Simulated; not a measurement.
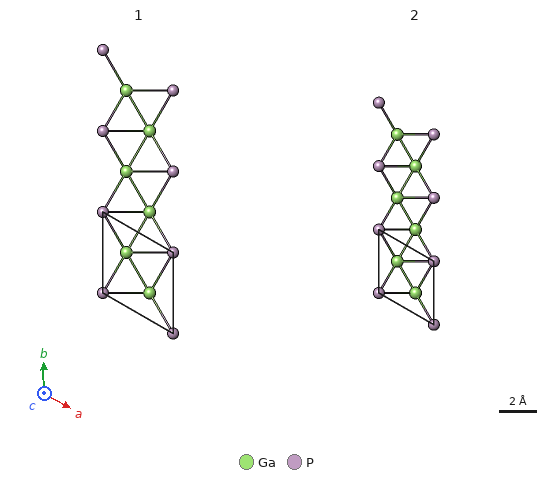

Two geometries of a crystal of GaP (a generated structure, set up in P6/mmm) (coarse preliminary run), drawn at one scale. One is the start of a relaxation, the other its converged end. The picture is a ball-and-stick view of the cell of the calculation, repeated 1 × 3 × 1 with one cell outlined, seen along the c axis.

The calculation used DFT PBE, scalar-relativistic, plane waves, PAW. (plane-wave cutoff 420 eV; k-point mesh 6 × 6 × 4; occupations gaussian; smearing width 0.1 eV; no spin polarisation; cell and atoms relaxed; force threshold 0.04 eV/Å; at most 70 steps)

Q: Which one is relaxed?

A: Structure 1 is the relaxed one. Over 12 accepted moves (15 points after the start) the energy falls by 7.397 eV per cell of the calculation. Largest force component: 3.5 eV/Å at the start, 0.035 eV/Å at the end. Pressure: 51.32 GPa at the start and −0.08 GPa at the end. The line search rejected the trial step at point 13 of the run, counted from 0. The SCF was repeated twice at an unchanged geometry on a basis and grid sized afresh for the cell, which shifted the energy by 0.283 eV per cell of the calculation at most. The largest moves relative to the cell, 0.029 Å, are those of P atoms. Ga stays in place. The drawn cell changes as follows: a = b 3.489 → 4.455 Å (+27.7 %), c 7.403 → 5.766 Å (−22.1 %); the volume changes by +27.0 %. Among the contacts that change: P–P 2.847 → 2.275 Å, Ga–Ga 2.014 → 2.572 Å, Ga–P 2.467 → 2.812 Å. Bond angles that change, for instance: Ga–P–Ga 109.5° → 132.3°, Ga–P–Ga 90.0° → 104.7°. The space group stays P6/mmm (No. 191).

The PBE cell relaxation behind this (4 atoms in its input) took 1.8 min (wall time) on one thread of AMD EPYC (Zen 3), with a peak memory of 0.4 GiB. The command was `dft run input.yaml --threads 1 --pin off --max-ram 2560MiB --backend cpu --events-out ev --progress --plain --runs-dir out`. The host was shared, so the time is rough. The program was a development build.
